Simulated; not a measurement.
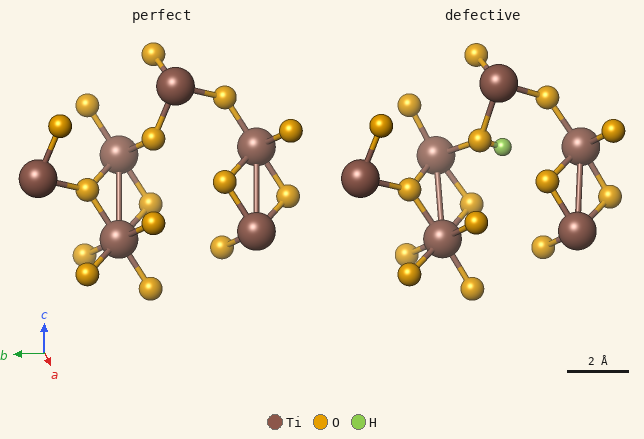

Left: perfect TiO2. Right: the same region with one point defect, after relaxing the atoms in a supercell of 72 sites. The picture is a ball-and-stick view of the atoms within 4.6 Å of one point, in a slice 3.4 Å thick across the line of sight, seen from a free direction.

Level of theory: DFT, PBEsol, PAW, plane waves. (plane-wave cutoff 420 eV; k-point mesh 1 × 1 × 1; mesh shifted by (0.25, 0.25, 0.25); no spin polarisation) Fermi-Dirac smearing of 0.01 eV. A uniform background neutralises the charged cell. The axes drawn are those of the host's conventional cell.

Q: Which defect is it?

A: An extra hydrogen atom is put between the host's atoms (an interstitial).

The charge state of the cell is −1.

Q: How does the lattice respond?

A: The H atom starts at a place that has, in the undisturbed host, about 1 O at 1.29 Å around it and ends with 1 O at 1.00 Å. Of the host's atoms, an oxygen atom moves furthest from its site, by 0.22 Å. The H atom itself moves about 1.69 Å from where it was put, the exact value depending on how a shift of the host is counted.

Limits of the set-up: the cell is charged, on a uniform background, and energies carry no finite-size correction.

A run of the PBEsol relaxation behind this (73 atoms in its input) took 17 s (wall time) on one NVIDIA GB200 GPU, with 8 threads of Arm Neoverse V2. The command was `dft run in.yaml --threads 8 --pin off --max-ram 118750MiB --runs-dir r --events-out ev --progress --plain --backend cuda --devices 0, --max-vram 170GiB`. The machine was shared with other jobs. The program was a development build.
